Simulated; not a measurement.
# ZnS (F-43m) under biaxial strain in the (001) plane, part 2 of 3

Wanted: the shifts of the zone-centre modes of ZnS (F-43m) with strain.

DFT LDA, scalar-relativistic, plane waves, PAW; PAW set soft_1.

So far. Step 3 (Tight relaxation): The forces vanish by symmetry and the pressure is -0.006 GPa, within the tolerances set. The cell now holds 18.58 Å³/atom.

The database entry behind the starting cell differs from later determinations by our own check (about 0.1 % short), so it need not match the best structure at ambient conditions.

## 4. Zone-centre response at rest

The modes at rest are the reference of the series, and the response to a field gives the dielectric tensor and the Born charges.

The input, input.yaml:

```yaml
crystal:
  lattice:
    - [0.0, 2.6483577738, 2.6483577738]
    - [2.6483577738, 0.0, 2.6483577738]
    - [2.6483577738, 2.6483577738, 0.0]
  atoms:
    - { symbol: S, position: [0.0, 0.0, 0.0] }
    - { symbol: Zn, position: [0.75, 0.75, 0.75] }
kpoints:
  mp_grid: { grid: [12, 12, 12] }
hamiltonian:
  xc: lda
  pseudopotentials: { kind: paw, paw: { folder: soft_1 }, xc_functional: pbe }
scf:
  occupations: { method: fixed }
output:
  eigenvalues: true
phonons:
  method: dfpt
  dielectric: true
  rigid_motions: translations
```

On the command line:

```
$ dft run input.yaml --threads 4 --pin off --max-ram 10240MiB --backend cpu --events-out ev --progress --plain --runs-dir out
```

Numbers of over 12 decimals in the logs are rounded to 6 here.

The program printed:

```text
[...]
Crystal: 2 atoms, lattice volume = 37.150 Å³
Basis set: ecut = 420 eV, 725 PW (Γ), exchange–correlation on 54×54×54 points (8 copies of the dense FFT grid, shifted against one another)
Bands: 13, of which v1, the nominal top of the filled ones, is band 9 counted from 1 (8 counted from 0)
Symmetry: 24 space group operations
k-points: 280 of 1728 (irreducible under 4 space group operations, time reversal used)
[...]
SCF iter   1: F=—  HF=-4117.546344 eV  |F-HF|=—  |Δ(HF+E_count)|=         —  Δρ=3.82e-2  dr2=3.38e-1  ethr=3.10e-3  ⟨swp⟩=5.1  Hψ=21841  notcnv=0  defer=531
[...]
SCF iter   9: F=-4117.442650 eV  HF=-4117.442650 eV  |F-HF|=4.73e-11  |Δ(HF+E_count)|=  4.35e-10  Δρ=3.20e-7  dr2=1.76e-11  ethr=1.00e-12  ⟨swp⟩=8.1  Hψ=25272  notcnv=0
SCF 1 converged in 9 iterations: F = -4117.442650 eV  dr2 = 1.76e-11
[...]
NSCF: frozen V_eff on 1 k-points
DFPT response loops at Γ: preconditioner auto → none (the input reference at scf.mixing.eps_inf says where Resta's filter doesn't serve); β = 0.50; Broyden in place of MSR1
── the response to a field inside a basis, on 12×12×12 k-points: an SCF that follows is theirs, and a resumed run solves both again ──
Bands: 10, of which v1, the nominal top of the filled ones, is band 9 counted from 1 (8 counted from 0)
k-points: 182 of 1728 (irreducible under 6 space group operations, time reversal used)
[...]
Eigensolver: Dense (182 Hₖ)
SCF iter   1: F=—  HF=-4117.443009 eV  |F-HF|=—  |Δ(HF+E_count)|=         —  Δρ=2.48e-4  dr2=5.10e-6  ethr=1.00e-1
[...]
SCF iter   4: F=-4117.443008 eV  HF=-4117.443008 eV  |F-HF|=1.87e-9  |Δ(HF+E_count)|=   3.32e-6  Δρ=7.12e-6  dr2=7.32e-9  ethr=2.83e-8
SCF 1 converged in 4 iterations: F = -4117.443008 eV  dr2 = 7.32e-9
[...]
SCF converged after 9 iterations
Free energy (F): -4117.442650 eV
[...]
Internal energy: -4117.442650 eV  (E = F + TS)
E sigma→0 (E₀):  -4117.442650 eV
Fermi energy:    6.298099 eV
[...]
--- Band table (eV; the first three rows and the last of 280) ---
  k-point 0: bands = [... 5 lower, 0.1084, 6.2981, 6.2981, 6.2981, 8.4174, 12.4672, 12.4672, 12.4672]
  k-point 1: bands = [... 5 lower, 0.1072, 5.6610, 6.2198, 6.2198, 8.9054, 12.4036, 12.5995, 12.5995]
  k-point 2: bands = [... 5 lower, 0.1058, 4.4829, 6.0192, 6.0192, 9.5321, 12.5147, 12.9015, 12.9015]
  k-point 279: bands = [... 5 lower, 0.5833, 1.3201, 3.1883, 3.2863, 11.8024, 12.4468, 14.0808, 14.2587]
--- Phonons (Γ-DFPT): 2 representative perturbations + reference, on 280 of 1728 k-points (Σ response iterations 6) ---
  k mesh reduced under 4 symmetry operations, with k and −k counted as one. Each operation leaves every solved perturbation unchanged. A smaller set is not considered because the run solves the response to a homogeneous field
  ASR residual: 2.705e-4 → 0.000e0 eV/Å²; symmetrization residual: 3.606e-6 eV/Å²
  ASR residual per site (eV/Å²): 3.02e-5 2.70e-4
  Γ frequencies (cm⁻¹): 0.00 0.00 0.00 290.72 290.72 290.72
  ε∞ (high-frequency dielectric tensor):
        6.175087     0.000000     0.000000
        0.000000     6.175087     0.000000
        0.000000     0.000000     6.175087
  ε⁰ (static dielectric tensor: ions relaxed, cell fixed):
        8.799993     0.000000     0.000000
        0.000000     8.799993     0.000000
        0.000000     0.000000     8.799993
  ε⁰ − ε∞ (ionic part):
        2.624906     0.000000    -0.000000
        0.000000     2.624906     0.000000
       -0.000000     0.000000     2.624906
  softest optical mode at Γ: 290.72 cm⁻¹; the repairs (sum rule, projections) moved no ω² at Γ by more than (1.14 cm⁻¹)²
  Born effective charges Z* (e; rows j = field, columns β = displacement):
    site 0:
        -1.89819    0.00000    0.00000
        -0.00000   -1.89819   -0.00000
        -0.00000   -0.00000   -1.89819
    site 1:
         1.89819   -0.00000   -0.00000
         0.00000    1.89819    0.00000
         0.00000    0.00000    1.89819
  Z* charge neutrality: 1.576e-4 e pre-enforcement
  solved inside a basis spanned on kpoints, on 12×12×12 k-points, its susceptibility summed on 16×16×16: ε∞ is read to err by 1.6e-2, Z* by 1.3e-2 e (field_mesh: kpoints solves on kpoints); Z* is corrected for what the basis lacks
  optical modes at Γ without the LO–TO term, one row a degenerate level:
      ω (cm⁻¹)  modes    IR ((D/Å)²/amu)
        290.72      3            11.5928
  optical modes at Γ + LO–TO along q̂ = [1.0000, 0.0000, 0.0000]:
      ω (cm⁻¹)  modes    IR ((D/Å)²/amu)
        290.72      2             7.7286
        347.05      1             3.8643
  optical modes at Γ + LO–TO along q̂ = [0.0000, 1.0000, 0.0000]:
      ω (cm⁻¹)  modes    IR ((D/Å)²/amu)
        290.72      2             7.7286
        347.05      1             3.8643
  optical modes at Γ + LO–TO along q̂ = [0.0000, 0.0000, 1.0000]:
      ω (cm⁻¹)  modes    IR ((D/Å)²/amu)
        290.72      2             7.7286
        347.05      1             3.8643
```

Elapsed: 26 s, on 4 threads of Arm Neoverse V2, shared host; peak memory 0.77 GiB; 99 s of CPU time.

Numbers from this step:

- sum-rule residual before enforcement: 2.70e-4 eV/Å²
- miss of the charge sum rule: 1.58e-4 e
- estimated error of the dielectric tensor: 0.01589
- estimated error of the Born charges: 0.01258 e
- point group: -43m
- highest optical mode at the zone centre (no LO-TO term): 290.7 cm⁻¹
- lowest optical zone-centre mode: 290.7 cm⁻¹
- mean high-frequency dielectric constant: 6.175
- largest Born charge (third of the trace): -1.898 e
- mean static dielectric constant: 8.8
- top of the zone-centre spectrum with the field: 347.1 cm⁻¹

Without the LO-TO term. Patterns of degenerate modes are one choice out of their space. Modes at Γ, with each element's share of the kinetic energy:

```
mode  frequency (cm⁻¹)  symmetry  S %  Zn %
   1               0.0  acoustic   33    67
   2               0.0  acoustic   33    67
   3               0.0  acoustic   33    67
   4             290.7        T2   67    33
   5             290.7        T2   67    33
   6             290.7        T2   67    33
```

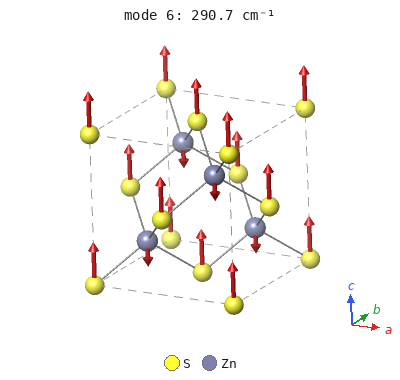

Displacement patterns of mode 6 at Γ; arrows are exaggerated. Bonds to atoms that aren't drawn are left out. Some periodic images of atoms are drawn too.

Optical modes at the zone centre, without and with the macroscopic field of the longitudinal modes; each column is sorted by frequency, so a row need not hold one and the same mode. Modes with and without the field, by row:

```
rank among optical modes  no field (cm⁻¹)  q along (1, 0, 0) (cm⁻¹)
                       1            290.7                     290.7
                       2            290.7                     290.7
                       3            290.7                     347.1
```

Born charge (rows field, columns displacement) (e), principal values of the symmetric part by kind of site:

```
atom  atoms with these values    low  middle   high   mean
  S1                        1  -1.90   -1.90  -1.90  -1.90
 Zn2                        1   1.90    1.90   1.90   1.90
```

In full for S1:

```
-1.90  0.00  0.00
 0.00 -1.90  0.00
 0.00  0.00 -1.90
```

High-frequency dielectric tensor:

```
6.18 0.00 0.00
0.00 6.18 0.00
0.00 0.00 6.18
```

Static dielectric tensor (ions relaxed, fixed cell):

```
8.80 0.00 0.00
0.00 8.80 0.00
0.00 0.00 8.80
```

Transverse modes. Lines of the infrared spectrum (strongest = 100):

```
position (cm⁻¹)  label  relative intensity
            291     T2                 100
```

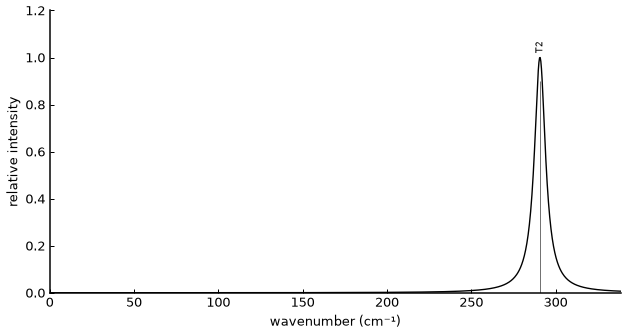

The infrared spectrum, broadened with Lorentzians of width 8 cm⁻¹; bars mark the lines.

Before it was imposed, the acoustic sum rule was missed by 2.7e-4 eV/Å² and the charge sum rule by 1.6e-4 e. Small misses are needed for a sound result but don't prove that mesh and cutoff are converged. The lowest optical mode is real, 291 cm⁻¹.

## 5. A member of the series: biaxial strain of +4 % in the (001) plane

The cell takes a biaxial strain of +4 % in the (001) plane. The strained lengths are held, while the rest of the cell and the atoms relax.

input.yaml, the sections that differ from step 4:

```yaml
crystal:
  lattice:
    - [0.0, 2.7542920847, 2.5484579287]
    - [2.7542920847, 0.0, 2.5484579287]
    - [2.7542920847, 2.7542920847, 0.0]
  atoms:
    - { symbol: S, position: [0.0, 0.0, 0.0] }
    - { symbol: Zn, position: [0.75, 0.75, 0.75] }
  conventional_axes: [[-1, 1, 1], [1, -1, 1], [1, 1, -1]]
output:
  forces: true
  stress: true
  eigenvalues: true
relax:
  adjacent_minimum: "off"
  f_tol: 0.001
  max_steps: 60
  cell: { stress_tol: 0.01, fix: [a, b, gamma] }
# kpoints, hamiltonian, scf: as in step 4
# phonons: removed
```

The program printed:

```text
[...]
Crystal: 2 atoms, lattice volume = 38.666 Å³
Basis set: ecut = 420 eV, 789 PW (Γ)
Bands: 13, of which v1, the nominal top of the filled ones, is band 9 counted from 1 (8 counted from 0)
Symmetry: 8 space group operations
[...]
k-points: 163 of 1728 (time reversal used)
[...]
k-point 162: bands = [... 5 lower, 0.1726, 1.5248, 3.2511, 3.2511, 8.7736, 9.2090, 17.5140, 17.7682]
--- Relaxed structure (3 steps of the walk, 3 accepted, 1 SCFs on fresh bases) ---
[...]
cell:  # Å, volume = 38.1440 Å³
    - [9.54676532865187e-19, 2.7542920847, 2.514062]
    - [2.7542920847, 0, 2.514062]
    - [2.7542920847, 2.7542920847, 1.0317839617076754e-18]
  atoms:
    - { symbol: S, position: [0, 0, 0] }
    - { symbol: Zn, position: [0.750000, 0.750000, 0.750000] }
[key lines of the parts left out:]
SCF converged after 7 iterations
Free energy (F): -4117.408314 eV
Fermi energy:    6.109549 eV
P = ⅓ Tr σ = -2.3861 GPa (-23.861 kbar)
```

Run time: 8.7 s. Hardware: 4 threads; peak memory 0.41 GiB; 33 s of CPU time.

Step by step:

```
step  energy less that of the first step (eV)  largest force component (eV/Å)  pressure (GPa)  volume (Å³)
   1                                   0.0000                          0.0000           -3.32        38.67
   2                                  -0.0017                          0.0000           -2.82        38.38
   3                                  -0.0022                          0.0000           -2.39        38.14
  4*                                  -0.0020                          0.0000           -2.39        38.14
```

Relaxation steps marked * repeat the geometry before them on a plane-wave basis chosen anew for their cell, so energy and pressure can jump there.

The run keeps the 8 symmetry operations that it works with, so distortions that break them were not tested.

```
conventional cell, symmetrised  before  after  change
                         a (Å)   3.895  3.895  -0.0 %
                         b (Å)   3.895  3.895  -0.0 %
                         c (Å)   5.097  5.028  -1.3 %
              volume (Å³/atom)   19.33  19.07  -1.3 %
```

Final coordinates:

```cif
data_structure
_symmetry_space_group_name_H-M 'P 1'
_symmetry_Int_Tables_number 1
_cell_length_a 3.7292
_cell_length_b 3.7292
_cell_length_c 3.8952
_cell_angle_alpha 58.516
_cell_angle_beta 58.516
_cell_angle_gamma 62.967
_cell_volume 38.14
loop_
_atom_site_label
_atom_site_type_symbol
_atom_site_fract_x
_atom_site_fract_y
_atom_site_fract_z
_atom_site_occupancy
S1 S 0.00000 0.00000 0.00000 1
Zn2 Zn 0.75000 0.75000 0.75000 1
```

Numbers from this step:

```yaml
pressure: -2.386 GPa
gap_on_the_k_mesh: 1.799 eV
volume_per_atom: 19.07 Å³
```

The forces vanish by symmetry.

The cell shrank by 1.3 % in volume.

## 6. Zone-centre modes of the member: biaxial strain of +4 % in the (001) plane

The zone-centre modes follow for biaxial strain of +4 % in the (001) plane, with the response to a field.

input.yaml, the sections that differ from step 5:

```yaml
crystal:
  lattice:
    - [0.0, 2.7542920847, 2.5140620817]
    - [2.7542920847, 0.0, 2.5140620817]
    - [2.7542920847, 2.7542920847, 0.0]
  atoms:
    - { symbol: S, position: [0.0, 0.0, 0.0] }
    - { symbol: Zn, position: [0.75, 0.75, 0.75] }
output:
  eigenvalues: true
phonons:
  method: dfpt
  dielectric: true
  rigid_motions: translations
# kpoints, hamiltonian, scf: as in step 5
# relax: removed
```

The program printed:

```text
[...]
Crystal: 2 atoms, lattice volume = 38.144 Å³
Basis set: ecut = 420 eV, 733 PW (Γ), exchange–correlation on 54×54×54 points (8 copies of the dense FFT grid, shifted against one another)
Bands: 13, of which v1, the nominal top of the filled ones, is band 9 counted from 1 (8 counted from 0)
Symmetry: 8 space group operations
k-points: 868 of 1728 (irreducible under 1 space group operation, time reversal used)
[...]
SCF iter   1: F=—  HF=-4117.511260 eV  |F-HF|=—  |Δ(HF+E_count)|=         —  Δρ=3.82e-2  dr2=3.37e-1  ethr=3.10e-3  ⟨swp⟩=5.1  Hψ=67615  notcnv=0  defer=1701
[...]
SCF iter   9: F=-4117.408314 eV  HF=-4117.408314 eV  |F-HF|=3.82e-11  |Δ(HF+E_count)|=  1.22e-10  Δρ=2.60e-7  dr2=1.09e-11  ethr=1.00e-12  ⟨swp⟩=9.0  Hψ=82433  notcnv=0
SCF 1 converged in 9 iterations: F = -4117.408314 eV  dr2 = 1.09e-11
[...]
Bands: 10, of which v1, the nominal top of the filled ones, is band 9 counted from 1 (8 counted from 0)
k-points: 468 of 1728 (irreducible under 2 space group operations, time reversal used)
[...]
Eigensolver: Dense (468 Hₖ)
SCF iter   1: F=—  HF=-4117.408696 eV  |F-HF|=—  |Δ(HF+E_count)|=         —  Δρ=2.38e-4  dr2=5.05e-6  ethr=1.00e-1
[...]
SCF iter   4: F=-4117.408695 eV  HF=-4117.408695 eV  |F-HF|=2.59e-9  |Δ(HF+E_count)|=   3.28e-6  Δρ=7.16e-6  dr2=8.23e-9  ethr=2.81e-8
SCF 1 converged in 4 iterations: F = -4117.408695 eV  dr2 = 8.23e-9
[...]
SCF converged after 9 iterations
Free energy (F): -4117.408314 eV
[...]
Internal energy: -4117.408314 eV  (E = F + TS)
E sigma→0 (E₀):  -4117.408314 eV
Fermi energy:    6.109547 eV
[...]
--- Band table (eV; the first three rows and the last of 868) ---
  k-point 0: bands = [... 5 lower, -0.1517, 5.8295, 5.8295, 6.1095, 7.9084, 12.1866, 12.1866, 12.1955]
  k-point 1: bands = [... 5 lower, -0.1539, 5.2726, 5.7441, 5.9728, 8.4079, 12.0497, 12.2966, 12.3733]
  k-point 2: bands = [... 5 lower, -0.1584, 4.1392, 5.5252, 5.8016, 9.0530, 12.0277, 12.5119, 12.7776]
  k-point 867: bands = [... 5 lower, 0.0432, 0.3763, 4.7680, 5.2491, 8.9711, 12.2946, 13.2361, 14.7247]
[...]
k mesh reduced under 1 symmetry operation, with k and −k counted as one. Each operation leaves every solved perturbation unchanged. A smaller set is not considered because the run solves the response to a homogeneous field
  ASR residual: 2.174e-4 → 0.000e0 eV/Å²; symmetrization residual: 3.774e-6 eV/Å²
  ASR residual per site (eV/Å²): 1.22e-5 2.17e-4
  Γ frequencies (cm⁻¹): 0.00 0.00 0.00 268.02 277.52 277.52
  ε∞ (high-frequency dielectric tensor):
        6.377934     0.000000     0.000000
        0.000000     6.377934     0.000000
        0.000000     0.000000     6.011131
  ε⁰ (static dielectric tensor: ions relaxed, cell fixed):
        9.589721     0.000000    -0.000000
        0.000000     9.589721     0.000000
       -0.000000     0.000000     8.700325
  ε⁰ − ε∞ (ionic part):
        3.211787     0.000000    -0.000000
        0.000000     3.211787     0.000000
       -0.000000     0.000000     2.689194
[...]
Born effective charges Z* (e; rows j = field, columns β = displacement):
    site 0:
        -2.03098    0.00000   -0.00000
         0.00000   -2.03098   -0.00000
         0.00000   -0.00000   -1.79478
    site 1:
         2.03098    0.00000    0.00000
         0.00000    2.03098    0.00000
        -0.00000    0.00000    1.79478
  Z* charge neutrality: 2.523e-4 e pre-enforcement
[...]
optical modes at Γ without the LO–TO term, one row a degenerate level:
      ω (cm⁻¹)  modes    IR ((D/Å)²/amu)
        268.02      1             3.4547
        277.52      2             8.8477
  optical modes at Γ + LO–TO along q̂ = [1.0000, 0.0000, 0.0000]:
      ω (cm⁻¹)  modes    IR ((D/Å)²/amu)
        268.02      1             3.4547
        277.52      1             4.4239
        340.30      1             4.4239
  optical modes at Γ + LO–TO along q̂ = [0.0000, 1.0000, 0.0000]:
      ω (cm⁻¹)  modes    IR ((D/Å)²/amu)
        268.02      1             3.4547
        277.52      1             4.4239
        340.30      1             4.4239
  optical modes at Γ + LO–TO along q̂ = [0.0000, 0.0000, 1.0000]:
      ω (cm⁻¹)  modes    IR ((D/Å)²/amu)
        277.52      2             8.8477
        322.44      1             3.4547
```

The job ended after 94 s (4 threads; peak memory 1.8 GiB).

Numbers from this step:

* sum-rule residual before enforcement: 2.17e-4 eV/Å²
* miss of the charge sum rule: 2.52e-4 e
* estimated error of the dielectric tensor: 0.01674
* estimated error of the Born charges: 0.01263 e
* point group: -42m
* highest optical mode at the zone centre (no LO-TO term): 277.5 cm⁻¹
* lowest optical zone-centre mode: 268.0 cm⁻¹
* mean high-frequency dielectric constant: 6.256
* largest Born charge (third of the trace): -1.952 e
* mean static dielectric constant: 9.293
* top of the zone-centre spectrum with the field: 340.3 cm⁻¹

Without the LO-TO term. Patterns of degenerate modes are one choice out of their space. Modes at Γ, with each element's share of the kinetic energy:

```
mode  frequency (cm⁻¹)  symmetry  S %  Zn %
   1               0.0  acoustic   33    67
   2               0.0  acoustic   33    67
   3               0.0  acoustic   33    67
   4             268.0        B2   67    33
   5             277.5         E   67    33
   6             277.5         E   67    33
```

Transverse modes. Lines of the infrared spectrum (strongest = 100):

```
position (cm⁻¹)  label  relative intensity
            268     B2                  39
            278      E                 100
```

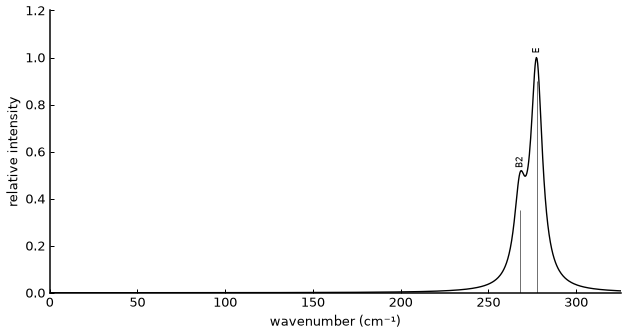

The infrared spectrum, broadened with Lorentzians of width 8 cm⁻¹; bars mark the lines.

Without the LO-TO term the lowest optical mode is real, 268 cm⁻¹, and the highest lies at 277.5 cm⁻¹.

Between step 4 and this run (strain 4 %) the value for the highest optical mode at the zone centre (no LO-TO term) moves from 291 cm⁻¹ to 278 cm⁻¹ (-5 %).

(Continued in part 3 of 3.)

[Logs are printed without paths, hosts, clocks, repeated set-up lines and the standing remarks that a program may print on its own settings, such as how far it seeks lower states.]

[Hosts, paths, dates, database ids (printed as entryN), source tags and the programs' standing remarks are cut or masked in the printed files.]
